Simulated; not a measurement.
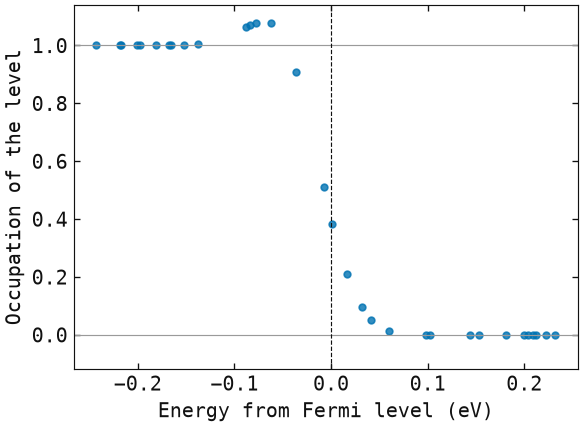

Occupations of the one-electron levels of the k mesh against their energy, from a run on Ge, space group P6_3/mmc, 2 atoms in the cell, with the program.

**Which smearing scheme was used (Fermi-Dirac, Gaussian, Methfessel-Paxton or cold), and about what width?**

cold (Marzari-Vanderbilt) smearing with a width of 0.05 eV. The occupations overshoot 1 below the Fermi level (up to 1.08) but never turn negative, and they are not symmetric about it.

The run behind this (2 atoms in its input) took 9.6 s on one thread of Arm Neoverse V1. The host was shared, so the time is rough. The program was a development build.
